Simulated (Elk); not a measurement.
## A series of single points on AgAu

System: AgAu (P4/mmm, 2 atoms in the cell).
Method: Kohn-Sham DFT of a periodic cell, PBE, APW+lo converged, no spin polarisation (Elk 11.2.3 (patched build)).

The 6 runs differ only in the geometry, by an even scaling of the cell at fixed fractional positions. The structure was made by swapping elements on the sites of another compound; it need not be a known phase.

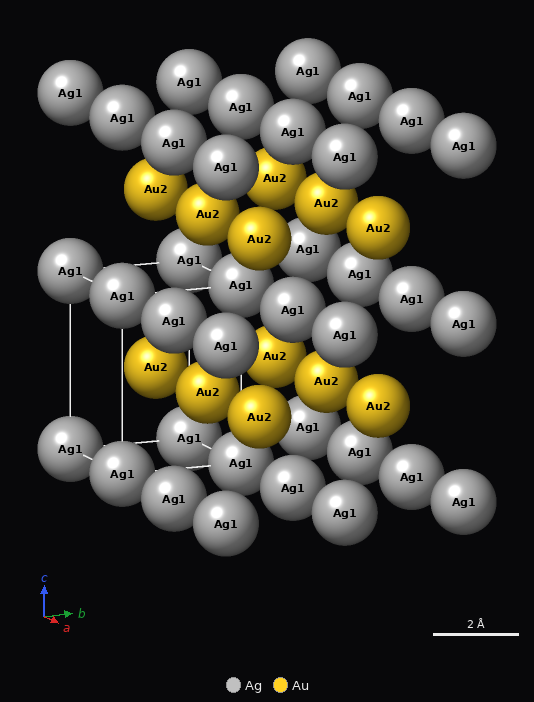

Figure 1. The structure of run 4 (spheres-only view of the cell of the calculation, repeated 3 × 2 × 2, seen slightly off an axis; atoms are numbered from 1 in the order of the input). An atom can appear more than once, as a periodic image.

**Input of run 4**
```
tasks
  0

xctype
  20

rgkmax
  10.0

gmaxvr
  20.0

lmaxapw
  10

lmaxo
  10

nrmtscf
  1.5

nxlo
  2

lorbcnd
  .true.

nempty
  8

epspot
  1e-06

epsengy
  1e-05

maxscl
  120

stype
  3

swidth
  0.001837466

tforce
  .true.

sppath
  './'

avec
  5.81587490634 0.00000000000 0.00000000000
  0.00000000000 5.81587490634 0.00000000000
  0.00000000000 0.00000000000 8.17068340967

atoms
  2
  'Ag.in'
  1
  0.0000000000 0.0000000000 0.0000000000   0.000 0.000 0.000
  'Au.in'
  1
  0.5000000000 0.5000000000 0.5000000000   0.000 0.000 0.000

ngridk
  9 9 6
```

Command:
```bash
OMP_NUM_THREADS=2 elk
```

Lattice vectors (Å) and fractional positions of run 4:
```
   3.077628    0.000000    0.000000
   0.000000    3.077628    0.000000
   0.000000    0.000000    4.323739
Ag  0.000000  0.000000  0.000000
Au  0.500000  0.500000  0.500000
```

Run 5 has the same physical settings and fractional positions; its lattice vectors (Å) are:
```
   3.097614    0.000000    0.000000
   0.000000    3.097614    0.000000
   0.000000    0.000000    4.351816
```

**Results, with one run withheld**

| run | volume per atom (Å³) | free energy per atom, from the lowest run given (meV) |
| --- | --- | --- |
| 1 | 18.871 | 0.00 |
| 2 | 19.272 | 15.82 |
| 3 | 19.674 | 35.24 |
| 4 | 20.477 | 82.87 |
| 5 | 20.878 | ? |
| 6 | 21.280 | 139.15 |

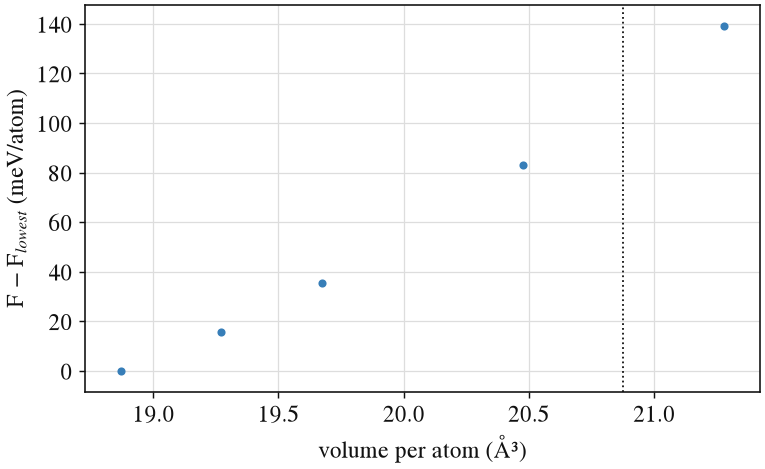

Figure 2. Free energy per atom of the runs given; the dotted line marks run 5.

Fit the runs given and predict run 5.

A cubic polynomial in V^(−2/3) (the Birch–Murnaghan form), fitted to the 5 runs given, misses them by at most 0.02 meV per atom. With x = V^(−2/3) − 0.13625 Å⁻², it reads F = 46.663 − 12317 x + 5.2909e+05 x² + 4.4638e+06 x³ (meV per atom). At run 5 it gives 110.08 meV per atom, and the run itself gives 110.12. The fit has no minimum inside this range.

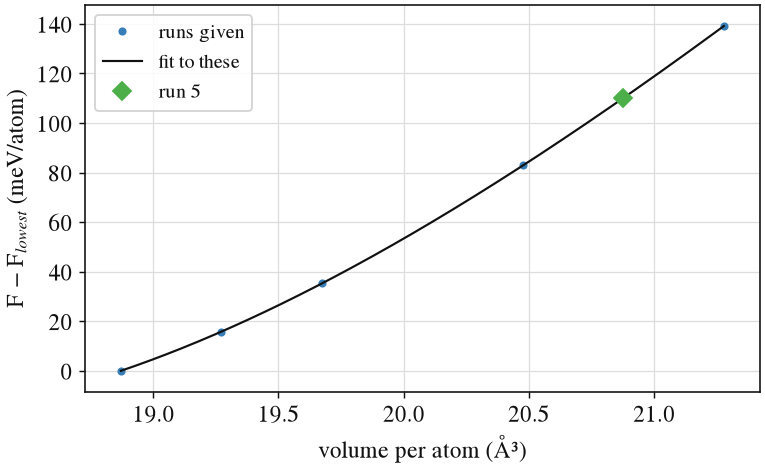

Figure 3. The fit and the withheld run.

**End of the output (run 5)**
```
[...]
 core                        :    76.00000000
 valence                     :    50.00000000
 interstitial                :    2.538833138
 muffin-tins (core leakage)
  species : 1 (Ag)
   atom 1                    :    45.63686356     ( -0.1143160528E-05)
  species : 2 (Au)
   atom 1                    :    77.82430330     (  0.1558802511E-03)
 total in muffin-tins        :    123.4611669
 total calculated charge     :    125.9998431
 total charge                :    126.0000000
 error                       :   0.1569171085E-03

┌──────────────────────────────┐
│ Self-consistent loop stopped │
└──────────────────────────────┘

Warning : core states of species 2 leak from the muffin-tin :   0.1558802511E-03

Wrote STATE.OUT

Warning : forces can be off the total's slope at a low rgkmax or by a GGA

Forces :
 species :    1 (Ag)
  atom :    1
   Hellmann-Feynman          :     0.00000000   -0.00000000    0.00000000
   IBS                       :     0.00000000    0.00000000    0.00000000
   total force               :     0.00000000    0.00000000    0.00000000
   total magnitude           :     0.00000000
 species :    2 (Au)
  atom :    1
   Hellmann-Feynman          :     0.00000000    0.00000000    0.00000000
   IBS                       :     0.00000000    0.00000000    0.00000000
   total force               :     0.00000000    0.00000000    0.00000000
   total magnitude           :     0.00000000
```

The program warns: core states of species 2 leak from the muffin-tin; forces can be off the total's slope: 2 to 8 per cent in diamond at rgkmax 7 and under, 4e-4 Ha/bohr in iron by PBE: check them with a larger rgkmax. Spin–orbit coupling is left out, which matters for Au.

Run times: 6 timed runs behind this (PBE equation of state; inputs of 2 atoms) took 1.7 min of wall time each, on 2 threads of Arm Neoverse V2. The hosts were shared with other jobs.
